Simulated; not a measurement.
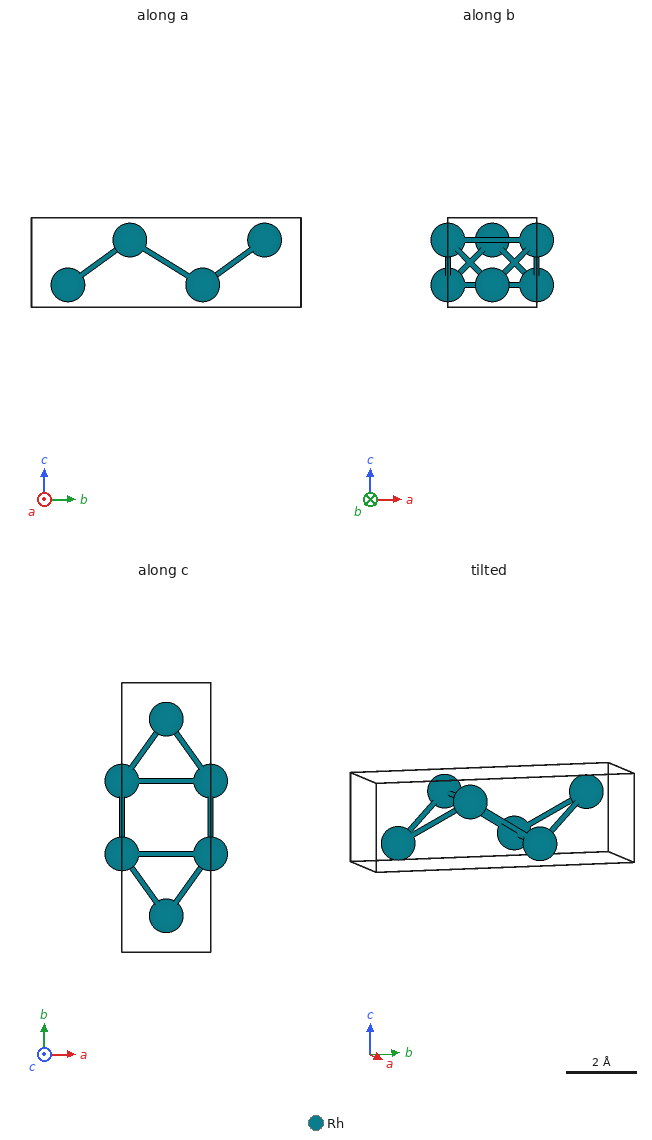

View along the a axis, along the b axis, along the c axis and slightly off an axis, drawn as a ball-and-stick model. The lines enclose the conventional unit cell; boundary atoms appear with their images.

Lattice parameters: a = 2.5559 Å, b = 7.7612 Å, c = 2.5851 Å, α = 90.000°, β = 90.000°, γ = 90.000°.

Convert the drawing into a CIF with its space group and independent sites, with free fractional coordinates to two decimals.

```cif
data_structure
_symmetry_space_group_name_H-M 'C m c m'
_symmetry_Int_Tables_number 63
_cell_length_a 2.5559
_cell_length_b 7.7612
_cell_length_c 2.5851
_cell_angle_alpha 90.000
_cell_angle_beta 90.000
_cell_angle_gamma 90.000
_cell_volume 51.28
loop_
_atom_site_label
_atom_site_type_symbol
_atom_site_symmetry_multiplicity
_atom_site_Wyckoff_symbol
_atom_site_fract_x
_atom_site_fract_y
_atom_site_fract_z
_atom_site_occupancy
Rh1 Rh 4 c 0.00 0.64 0.25 1
```

It derives from a structure type filled with this element by a generator (whether the element takes this form wasn't checked). Earlier steps of the study may have refined or changed the cell and positions. A calculation with the program used it as input.

At this level of theory the cell isn't at rest (compressed, at 29 GPa), so its distances can differ from those at equilibrium, the more so the softer the solid.

The run behind this (2 atoms in its input) took 8.5 s of wall time on 2 threads (processor not recorded). The program was a development build.
